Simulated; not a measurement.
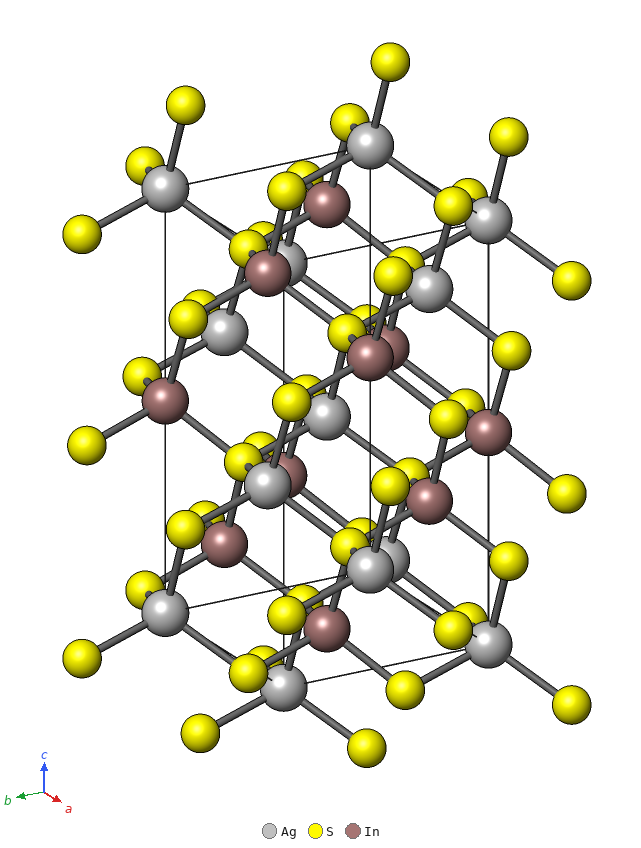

Crystal structure, ball-and-stick style, seen from a general direction. Lines trace the edges of the conventional unit cell. Atoms just outside the outline that bond to atoms inside are added.

InAgS₂, space group I-42d (No. 122), a = 5.89 Å, b = 5.89 Å, c = 11.35 Å, α = 90.00°, β = 90.00°, γ = 90.00°.

The numbers come from DFT, PBE with spin-orbit coupling, plane waves, PAW, using wavefunction cutoff 420 eV, k-points about 0.25 Å⁻¹ apart, Fermi-Dirac smearing of 0.02 eV, no moments seeded, so the run stays non-magnetic, spinor wavefunctions.

> What is the band gap, if any?

A semiconductor at this level, with a gap of 0.41 eV, direct.

> State the hydrostatic pressure.

The computed pressure is 1.6 GPa (compressed: it would expand).

The structure was taken from a structure type filled with these elements by a generator (whether the compound takes this form wasn't checked). Earlier steps of the study may have refined or changed the cell and positions. The program was used for an electronic-structure calculation on it.

The run behind this (8 atoms in its input) took 42 s (wall time) on one NVIDIA H100 GPU, with one thread of AMD EPYC 7R13 (Zen 3). The host was shared, so the time is rough. The program was a development build.
